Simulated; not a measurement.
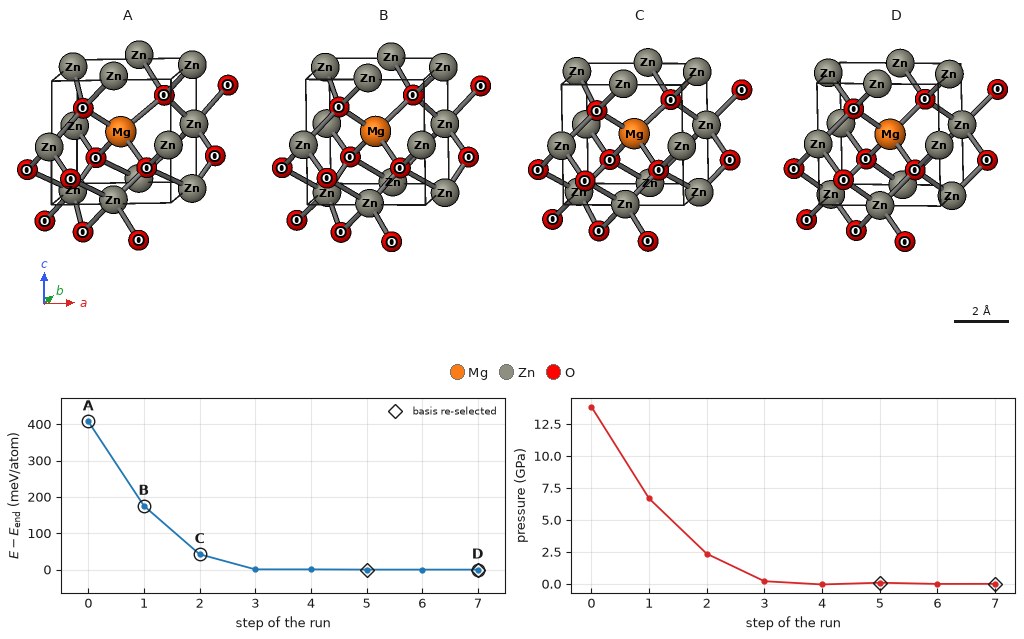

Frames of a relaxation of solid MgZn$_{3}$O$_{4}$ (a generated structure, set up in P1) (coarse preliminary run), marked on the history of the run. A ball-and-stick model of the cell of the calculation, seen slightly off an axis.

These are results of an electronic-structure code, DFT PBE, scalar-relativistic, plane waves, PAW, not measurements.

The input:
```yaml
crystal:
  lattice:
    - [4.5239338308, 0.1001451728, 0.1046325105]
    - [0.1001451728, 4.6367443985, 0.0179112174]
    - [0.1046325105, 0.0179112174, 4.6917342293]
  atoms:
    - { symbol: Mg, position: [0.4791367672, 0.4754311943, 0.5019579179] }
    - { symbol: Zn, position: [0.5047479451, 1.0686313255, 0.0218883916] }
    - { symbol: Zn, position: [-0.0091335524, 0.9489779842, 0.4762891076] }
    - { symbol: Zn, position: [0.064552651, 0.5364166055, 0.0232990679] }
    - { symbol: O, position: [0.2166472277, 0.7317300015, 0.2514194822] }
    - { symbol: O, position: [0.2064052662, 0.2768840334, 0.7292206098] }
    - { symbol: O, position: [0.7851381603, 0.7478642867, 0.7445734918] }
    - { symbol: O, position: [0.7525055348, 0.2140645689, 0.2513519311] }
basis:
  ecutwfc: 420
kpoints:
  mp_grid: { grid: [4, 4, 4] }
hamiltonian:
  xc: pbe
scf:
  occupations: { method: gaussian, width: 0.1 }
  lower_state_search: "off"
output:
  forces: true
  stress: true
  eigenvalues: true
relax:
  adjacent_minimum: "off"
  f_tol: 0.025
  max_steps: 60
  cell: { stress_tol: 0.25 }
```

Command:
```bash
dft run input.yaml --threads 1 --pin off --max-ram 2560MiB --backend cpu --events-out ev --progress --plain --runs-dir out
```

Question: What happens along the run?

Answer: The largest move relative to the cell is that of Zn4, 0.36 Å along [−3 −2 −1]. By element the largest moves are Zn 0.36 Å, O 0.25 Å, Mg 0.15 Å. The drawn cell changes as follows: a 4.526 → 4.610 Å (+1.9 %), b 4.638 → 4.615 Å (−0.5 %), c 4.693 → 4.615 Å (−1.7 %), α 89.5° → 90.0°, β 87.4° → 90.0°, γ 87.5° → 90.0°; the volume changes by −0.1 %. Among the contacts that change: Zn4–O5 1.606 → 2.002 Å, Zn4–O8 2.323 → 2.002 Å, Zn2–O5 2.308 → 2.002 Å, Zn2–O7 2.288 → 2.002 Å. Among the angles between lasting bonds that change: O5–Zn4–O6 135.0° → 109.2°, Zn3–O6–Zn4 133.2° → 109.2°, O6–Zn2–O8 130.8° → 109.1°. The space group (tolerance 0.01 Å) goes from P1 (No. 1) to P-43m (No. 215). The energy falls by 407 meV per atom in 5 accepted moves (7 points after the start). Largest force component: 6.7 eV/Å at the start, 0.001 eV/Å at the end. Pressure: 13.86 GPa at the start and 0.01 GPa at the end. At 2 points the geometry stayed and the basis and grid were re-selected for the new cell (energy shift of 0.6 meV per atom at most each time). From step 0 to 1: Zn2 moves most (0.14 Å), energy −232 meV per atom. From step 1 to 2: Zn4 moves most (0.20 Å), volume −0.9 %, energy −133 meV per atom. From step 2 to 7: Zn4 moves most (0.15 Å), volume +0.8 %, energy −42.3 meV per atom.

```json
{"step": "0", "E − E(0), meV/atom": "0.00", "largest force component, eV/Å": "6.7073", "pressure, GPa": "13.86", "volume, Å³/atom": "12.290", "note": ""}
{"step": "1", "E − E(0), meV/atom": "-232.23", "largest force component, eV/Å": "3.6851", "pressure, GPa": "6.68", "volume, Å³/atom": "12.282", "note": ""}
{"step": "2", "E − E(0), meV/atom": "-365.21", "largest force component, eV/Å": "1.8332", "pressure, GPa": "2.36", "volume, Å³/atom": "12.174", "note": ""}
{"step": "3", "E − E(0), meV/atom": "-406.79", "largest force component, eV/Å": "0.0228", "pressure, GPa": "0.21", "volume, Å³/atom": "12.242", "note": ""}
{"step": "4", "E − E(0), meV/atom": "-406.82", "largest force component, eV/Å": "0.0062", "pressure, GPa": "-0.04", "volume, Å³/atom": "12.265", "note": ""}
{"step": "5", "E − E(0), meV/atom": "-407.44", "largest force component, eV/Å": "0.0057", "pressure, GPa": "0.09", "volume, Å³/atom": "12.265", "note": "same geometry, new basis"}
{"step": "6", "E − E(0), meV/atom": "-407.45", "largest force component, eV/Å": "0.0009", "pressure, GPa": "0.00", "volume, Å³/atom": "12.274", "note": ""}
{"step": "7", "E − E(0), meV/atom": "-407.49", "largest force component, eV/Å": "0.0010", "pressure, GPa": "0.01", "volume, Å³/atom": "12.274", "note": "same geometry, new basis"}
```

The PBE cell relaxation behind this (8 atoms in its input) needed 4 min (wall time) on one thread of Intel Xeon at 2.5 GHz (Skylake/Cascade Lake), with a peak memory of 0.43 GiB. The host was shared, so the time is rough. The program was a development build.
